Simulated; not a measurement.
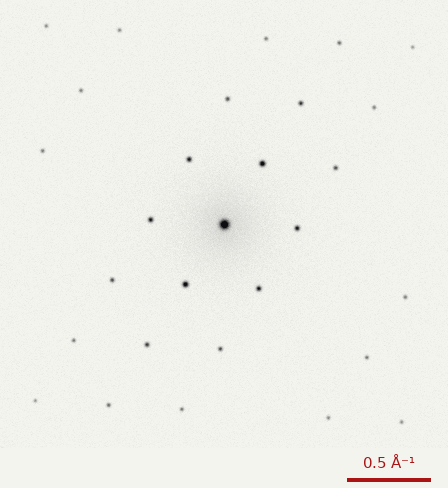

The pattern is a kinematic simulation for 200 kV electrons (no multiple scattering; isotropic B = 0.3 Å²).

Phase: Ir, space group Fmmm (No. 69), a = 2.68 Å, b = 4.64 Å, c = 9.86 Å. Structure: coordinates from a relaxation with DFT PBE, scalar-relativistic, plane waves, PAW; the starting structure was generated, so it need not be a known form of this composition.

> Which low-index zone axis gives this pattern?

The spots form a centred rectangular net whose two shortest vectors correspond to d = 2.32 Å and 2.26 Å, 60.8° apart. They index as 0 2 0 and 1 1 -1, so the zone axis is ±[101] (or an equivalent direction of <101>).

> Which reflections of this zone are missing, and why?

The lattice centring (F) removes all reflections that break h + k = 2n, h + l = 2n; reflections such as 2 0 -2, 2 -2 -2, 2 2 -2 are allowed by the space group alone, but for these atoms absent or too weak to see.

> List the strongest reflections.

Strongest reflections with d > 0.80 Å, one of each family (|F|² from tabulated Gaussian fits of the electron scattering factors, times a small damping for the curvature of the Ewald sphere):

```tsv
hkl	d (Å)	I (strongest = 100)
0 2 0	2.319	100
1 1 -1	2.261	47
0 4 0	1.159	26
1 3 -1	1.327	17
3 1 -3	0.849	6
1 5 -1	0.873	6
```

Timing: the PBE cell relaxation behind this (2 atoms in its input) needed 2.3 min of wall time on one thread (processor not recorded). The program was a development build.
